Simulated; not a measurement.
## Run report: ZrS2, band-structure calculation (part 2 of 2)

ZrS2 (P-3m1, 3 atoms in the cell); DFT, HSE06, plane waves, PAW, no spin polarisation; cutoff 420 eV, 6×6×4 k-mesh, fixed occupations. The structure was built on a prototype by a generator. The geometry comes from this level: r2scan-rvv10.

Geometry of the input (Å; fractional positions):
```
3.6744  0.0000  0.0000
-1.8372  3.1821  0.0000
0.0000  0.0000  5.8569
Zr 0.0000  0.0000  0.0000
S  0.3333  0.6667  0.2462
S  0.6667  0.3333  0.7538
```

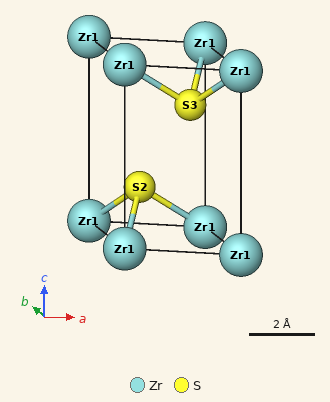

Figure 1. The structure as given in the input (ball-and-stick view of the cell of the calculation, seen slightly off an axis; atoms are numbered from 1 in the order of the input). An atom can appear more than once, as a periodic image.

### Log, continued
```
SCF iter   1: F=—  HF=-5996.305889 eV  |F-HF|=—  |Δ(HF+E_count)|=         —  Δρ=8.62e-3  dr2=1.44e-1  ethr=1.53e-6  ⟨swp⟩=7.2  Hψ=2124  notcnv=0
preconditioner: auto → none  [insulator: Δε(μ)=1.858 eV  Ē_g=9.470 eV  n_scr=22 (ndim 8)  ℏωp=17.9 eV  f_vac=0.016]
SCF iter   2: F=—  HF=-5996.288506 eV  |F-HF|=—  |Δ(HF+E_count)|=   1.74e-2  Δρ=6.43e-3  dr2=1.00e-1  ethr=1.53e-6  ⟨swp⟩=6.4  Hψ=1957  notcnv=0
SCF iter   3: F=—  HF=-5996.267763 eV  |F-HF|=—  |Δ(HF+E_count)|=   2.07e-2  Δρ=1.77e-3  dr2=3.51e-3  ethr=1.53e-6  ⟨swp⟩=5.5  Hψ=1721  notcnv=0
SCF iter   4: F=—  HF=-5996.278730 eV  |F-HF|=—  |Δ(HF+E_count)|=   1.10e-2  Δρ=1.30e-3  dr2=1.67e-3  ethr=1.53e-6  ⟨swp⟩=4.0  Hψ=1389  notcnv=0
SCF iter   5: F=—  HF=-5996.278267 eV  |F-HF|=—  |Δ(HF+E_count)|=   4.63e-4  Δρ=3.44e-4  dr2=6.06e-5  ethr=1.53e-6  ⟨swp⟩=4.0  Hψ=1241  notcnv=0
SCF iter   6: F=—  HF=-5996.278459 eV  |F-HF|=—  |Δ(HF+E_count)|=   1.93e-4  Δρ=1.50e-4  dr2=1.50e-5  ethr=1.60e-7  ⟨swp⟩=3.6  Hψ=1225  notcnv=0
iter 7 solved again at ethr=3.43e-10 eV; its pass at ethr=5.80e-8 eV (dr2=8.22e-8 eV) is discarded
SCF iter   7: F=-5996.278455 eV  HF=-5996.278455 eV  |F-HF|=6.65e-8  |Δ(HF+E_count)|=   4.38e-6  Δρ=1.11e-5  dr2=1.13e-6  ethr=3.43e-10  ⟨swp⟩=4.0  Hψ=2153  notcnv=0
SCF 2 stopped early in 7 iterations: F = -5996.278455 eV  dr2 = 1.13e-6
  Residual-converged pass: ⟨swp⟩=3.0  Hψ=913  notcnv=0  max |occ|·‖R‖ = 6.5e-6 eV (tolerance 6.7e-6 eV)  dr2=1.13e-6  dr2_onsite=1.77e-9  max |Δocc| = 0.0e0
  greatest PAW one-centre occupation: 0.993 electrons in one spin orbital (limit 2), on the Zr atom at site 0 (counted from 0), in its partial waves of l = 0
hybrid outer 1: dexx = +1.268e-2 eV, tail = 1.02e-5 eV
Exchange kernel: α = 0.2500, screened, ω = 0.2079 Å⁻¹, Wigner–Seitz truncation, v(0) = 1046.3708 eV·Å³, q-mesh 6×6×4, nearest image of the exchange supercell L = 22.05 Å, pair-density grid 15×15×25, without the augmentation charges, whose exchange is taken in its separable form by FFT convolution over the k-point mesh (sized by the pseudopotential files, 24×24×40 at the most), smooth part of the exact exchange by density-matrix convolution
Frozen-core exchange: fock
SCF iter   1: F=—  HF=-5996.278365 eV  |F-HF|=—  |Δ(HF+E_count)|=         —  Δρ=3.23e-5  dr2=5.44e-7  ethr=2.12e-7  ⟨swp⟩=3.1  Hψ=981  notcnv=0
preconditioner: auto → none  [insulator: Δε(μ)=1.678 eV  Ē_g=9.271 eV  n_scr=22 (ndim 8)  ℏωp=17.9 eV  f_vac=0.016]
SCF iter   2: F=—  HF=-5996.278365 eV  |F-HF|=—  |Δ(HF+E_count)|=   1.01e-7  Δρ=1.29e-5  dr2=7.05e-8  ethr=1.92e-9  ⟨swp⟩=4.0  Hψ=1247  notcnv=0
SCF iter   3: F=—  HF=-5996.278365 eV  |F-HF|=—  |Δ(HF+E_count)|=   1.77e-7  Δρ=3.77e-6  dr2=8.84e-9  ethr=2.04e-10  ⟨swp⟩=4.5  Hψ=1199  notcnv=0
SCF iter   4: F=—  HF=-5996.278365 eV  |F-HF|=—  |Δ(HF+E_count)|=   2.32e-9  Δρ=4.96e-7  dr2=6.84e-10  ethr=3.17e-11  ⟨swp⟩=3.0  Hψ=1076  notcnv=0
SCF iter   5: F=-5996.278365 eV  HF=-5996.278365 eV  |F-HF|=4.71e-10  |Δ(HF+E_count)|=   4.76e-9  Δρ=6.64e-7  dr2=5.80e-10  ethr=1.00e-12  ⟨swp⟩=5.8  Hψ=1399  notcnv=0
SCF 3 converged in 5 iterations: F = -5996.278365 eV  dr2 = 5.80e-10
  Residual-converged pass: ⟨swp⟩=2.0  Hψ=757  notcnv=0  max |occ|·‖R‖ = 5.3e-7 eV (tolerance 5.4e-7 eV)  dr2=5.80e-10  dr2_onsite=8.12e-12  max |Δocc| = 0.0e0
hybrid outer 2: dexx = +2.501e-7 eV, tail = 3.87e-9 eV, Δε = 7.37e-4 eV (about 1.44e-5 eV left of the loop's levels), ΔF = 3.78e-3 eV/Å (tail 3.03e-4)
the search or the solves at the SCF's close seem to have found levels that the self-consistency loop had missed (the run counts 1). By its estimate they hold under 1e-12 electrons; where the run keeps them, the occupations were computed again with them
NSCF: frozen V_eff on 8 k-points
hybrid SCF converged: 2 outer / 12 inner (+4 warm-up), last move |dexx| = 2.50e-7 eV, tail = 3.87e-9 eV
Stability not checked: this state was not tested for a lower state beside it, because the functional holds exact exchange (a hybrid, or Hartree-Fock), whose exchange loop this test does not read (fock_operator; see scf.lower_state_search)
Free energy (F): -5996.278365 eV
Frozen-core exchange: fock
Harris-Foulkes:  -5996.278365 eV  (|F-HF|=4.71e-10)
Internal energy: -5996.278365 eV  (E = F + TS)
E sigma→0 (E₀):  -5996.278365 eV
Fermi energy:    6.559315 eV
--- Per-component energies (eV) ---
  E_band       = -205.919741
  E_kinetic    = 545.329733
  E_local      = -1293.146728  (includes V_loc(G=0)·N_el)
  E_nonlocal   = 132.924401
  E_hartree    = 449.950418
  E_xc         = -286.492466
  E_vxc        = -293.494181  (∫ρ·V_xc dr)
  E_exx        = -54.102234  (= α·E_x^exact, valence–valence)
  E_paw        = -4173.008015  (= ΣΔE_a)
  E_vpaw       = -89.230146  (= ΣTr[D̂ρ^β])
  E_aug_tail   = 0.000026  (compensation charges beyond the density's cutoff)
  E_ewald      = -1317.152704
  E_core_change = -0.580796  (= ΣΔE_core)
  E_smearing   = -0.000000  (= −TS)
  E_closure    = -0.000000  (closes the sum)
  Σ components = -5996.278365   (vs F -5996.278365, Δ=9.09e-13)
--- Forces (eV/Å), atoms counted from 1 ---
  atom   1  Zr    -0.00000000     0.00000000     0.00000000
  atom   2  S     -0.00000000     0.00000000    -0.18837388
  atom   3  S     -0.00000000    -0.00000000     0.18837388
  max |Σ_I F_I| component: 1.85e-17 eV/Å
--- Stress (GPa, compression-positive) ---
       -0.116232       0.000000      -0.000000
        0.000000      -0.116232      -0.000000
       -0.000000      -0.000000       0.530445
  P = ⅓ Tr σ = 0.0993 GPa (0.993 kbar)
--- Band table (eV; the first three rows and the last of 24) ---
  k-point 0: bands = ["-45.9144", "-22.5910", "-22.4120", "-22.4120", "-7.5849", "-5.9021", "1.6068", "3.3508", "3.3508", "6.3685", "6.3685", "6.5593", "8.9401", "8.9401", "9.8546", "12.3964"]
  k-point 1: bands = ["-45.9144", "-22.5912", "-22.4120", "-22.4120", "-7.4602", "-6.1058", "2.0971", "3.3740", "3.3740", "5.6494", "6.2906", "6.2906", "8.9196", "8.9196", "10.0883", "12.6072"]
  k-point 2: bands = ["-45.9144", "-22.5914", "-22.4120", "-22.4120", "-7.2901", "-6.3508", "2.8691", "3.3981", "3.3981", "4.5714", "6.2141", "6.2141", "8.8985", "8.8985", "10.2055", "12.8367"]
  k-point 23: bands = ["-45.8901", "-22.6239", "-22.6239", "-22.5165", "-6.1316", "-6.1316", "2.5881", "2.5881", "3.0710", "4.2303", "4.5188", "4.5188", "9.7732", "10.3877", "10.3877", "13.1016"]
```

### File bands.tsv
```
# k_distance	band_0	band_1	band_2	band_3	band_4	band_5	band_6	band_7	band_8	band_9	band_10	band_11	band_12	band_13	band_14	band_15
# fermi_ev = 6.559315
# lock_threshold_ev = 1e-6
# [0, 0, 0] at k_distance = 0.000000
# [0.5, 0, 0] at k_distance = 0.987263
# [0.3333333333, 0.3333333333, 0] at k_distance = 1.557260
# [0, 0, 0.5] at k_distance = 2.817143
# [0.5, 0, 0.5] at k_distance = 3.804406
# [0.3333333333, 0.3333333333, 0.5] at k_distance = 4.374402
# [-0.088542, 0.041667, 0] at k_distance = 5.713435
# [0, 0.5, 0.5] at k_distance = 6.851641
# levels_relative_to = fermi_ev
# free_energy_ev = -5996.278365
# largest_residual_norms_ev = 4.932e-4 1.400e-4 1.682e-4 1.694e-4 2.562e-4 2.157e-4 1.038e-3 9.234e-4 4.945e-4 9.769e-4 5.785e-4 8.520e-4 2.189e-3 8.258e-4 8.644e-4 1.405e-3
0.000000	-52.473751	-29.150285	-28.971310	-28.971310	-14.144207	-12.461434	-4.952473	-3.208552	-3.208552	-0.190773	-0.190773	0.000000	2.380772	2.380772	3.295242	5.837045
0.987263	-52.452126	-29.279661	-29.082927	-29.038532	-13.006484	-12.532609	-4.904144	-2.985253	-2.836865	-2.738415	-2.111367	-1.494731	1.842682	4.270568	4.568734	6.769067
1.557260	-52.449431	-29.183358	-29.183358	-29.075659	-12.686790	-12.686790	-3.900277	-3.789308	-3.789308	-2.363425	-2.363425	-1.709968	3.058419	4.139749	4.139749	5.920161
2.817143	-52.473748	-29.150738	-28.971303	-28.971303	-13.849444	-12.910130	-3.690218	-3.161231	-3.161231	-1.987889	-0.345252	-0.345252	2.339175	2.339175	3.646226	6.277360
3.804406	-52.452134	-29.279407	-29.083042	-29.038651	-13.107661	-12.400180	-5.049838	-3.698682	-3.017150	-2.557734	-1.196203	-0.923336	1.677619	4.248695	4.575812	6.211711
4.374402	-52.449443	-29.183200	-29.183200	-29.075768	-12.690903	-12.690903	-3.971205	-3.971205	-3.488278	-2.329057	-2.040490	-2.040490	3.213884	3.828351	3.828351	6.542267
5.713435	-52.472524	-29.146513	-28.989328	-28.975281	-14.075571	-12.480595	-4.860395	-3.274370	-3.168854	-0.609295	-0.379444	0.011672	2.476734	2.557239	3.355430	5.580658
6.851641	-52.452134	-29.279407	-29.083042	-29.038651	-13.107661	-12.400180	-5.049838	-3.698682	-3.017150	-2.557734	-1.196203	-0.923336	1.677619	4.248695	4.575812	6.211711
```

### File rho_z.tsv
```
# z_ang	rho[e/angstrom^3]
# format = dft-planar-average/11
# lattice	3.674399084	0.000000000	0.000000000
# lattice	-1.837199542	3.182122951	0.000000000
# lattice	0.000000000	0.000000000	5.856856269
# sites	3
# site	40	0.000000000	0.000000000	0.000000000
# site	16	-0.000000000	2.121415301	1.442148128
# site	16	1.837199542	1.060707650	4.414708142
0.000000	7.511334e-1
0.146421	7.435080e-1
0.292843	7.062398e-1
0.439264	6.255101e-1
0.585686	5.246630e-1
0.732107	4.461376e-1
0.878528	4.082548e-1
1.024950	3.956786e-1
1.171371	3.849260e-1
1.317793	3.683402e-1
1.464214	3.517179e-1
1.610635	3.376722e-1
1.757057	3.184393e-1
1.903478	2.836610e-1
2.049900	2.323769e-1
2.196321	1.746857e-1
2.342743	1.230614e-1
2.489164	8.434732e-2
2.635585	5.906059e-2
2.782007	4.509916e-2
2.928428	4.066717e-2
3.074850	4.509916e-2
3.221271	5.906059e-2
3.367692	8.434732e-2
3.514114	1.230614e-1
3.660535	1.746857e-1
3.806957	2.323769e-1
3.953378	2.836610e-1
4.099799	3.184393e-1
4.246221	3.376722e-1
4.392642	3.517179e-1
4.539064	3.683402e-1
4.685485	3.849260e-1
4.831906	3.956786e-1
4.978328	4.082548e-1
5.124749	4.461376e-1
5.271171	5.246630e-1
5.417592	6.255101e-1
5.564013	7.062398e-1
5.710435	7.435080e-1
```

### File v_z.tsv
```
# z_ang	v_es[eV]	v_tot[eV]
# format = dft-planar-average/11
# xc	hse06
# density_cutoff_ev	1680
# datasets	Zr=:simpson_from_first_knot:soft:fock:shift=0	S=:simpson_from_first_knot:soft:fock:shift=0
# lattice	3.674399084	0.000000000	0.000000000
# lattice	-1.837199542	3.182122951	0.000000000
# lattice	0.000000000	0.000000000	5.856856269
# sites	3
# site	40	0.000000000	0.000000000	0.000000000
# site	16	-0.000000000	2.121415301	1.442148128
# site	16	1.837199542	1.060707650	4.414708142
0.000000	-6.486998e0	-1.636884e1
0.146421	-5.984802e0	-1.585042e1
0.292843	-4.597867e0	-1.439544e1
0.439264	-2.629674e0	-1.230229e1
0.585686	-6.155429e-1	-1.010754e1
0.732107	7.458574e-1	-8.555069e0
0.878528	1.193380e0	-7.926961e0
1.024950	1.225326e0	-7.825892e0
1.171371	1.412264e0	-7.713751e0
1.317793	1.827441e0	-7.359536e0
1.464214	2.382686e0	-6.713576e0
1.610635	3.092286e0	-5.698186e0
1.757057	4.103559e0	-4.205699e0
1.903478	5.636034e0	-2.112934e0
2.049900	7.651398e0	4.741378e-1
2.196321	9.637169e0	3.066227e0
2.342743	1.106367e1	5.095008e0
2.489164	1.190364e1	6.507966e0
2.635585	1.239510e1	7.493187e0
2.782007	1.265293e1	8.057300e0
2.928428	1.273384e1	8.236146e0
3.074850	1.265293e1	8.057300e0
3.221271	1.239510e1	7.493187e0
3.367692	1.190364e1	6.507966e0
3.514114	1.106367e1	5.095008e0
3.660535	9.637169e0	3.066227e0
3.806957	7.651398e0	4.741378e-1
3.953378	5.636034e0	-2.112934e0
4.099799	4.103559e0	-4.205699e0
4.246221	3.092286e0	-5.698186e0
4.392642	2.382686e0	-6.713576e0
4.539064	1.827441e0	-7.359536e0
4.685485	1.412264e0	-7.713751e0
4.831906	1.225326e0	-7.825892e0
4.978328	1.193380e0	-7.926961e0
5.124749	7.458574e-1	-8.555069e0
5.271171	-6.155429e-1	-1.010754e1
5.417592	-2.629674e0	-1.230229e1
5.564013	-4.597867e0	-1.439544e1
5.710435	-5.984802e0	-1.585042e1
```

### Key numbers

```csv
quantity,value
outcome,converged
space group (tolerance 0.01 Å),P-3m1 (164)
electrons treated,24
free energy,−5996.2784 eV
Fermi energy,6.559 eV
gap on the k-point mesh,1.68 eV
pressure,0.10 GPa
largest force (length of the vector),0.188 eV/Å
hardware,"2 threads of Arm Neoverse V1, 24 GiB of memory available, shared host"
wall time,97 s (CPU time 3.1 min)
peak memory,1.6 GiB
```

### Remarks

The program warns: the exchange loop's threshold is looser than advised for the stress; the SCF threshold is looser than advised for the printed stress.
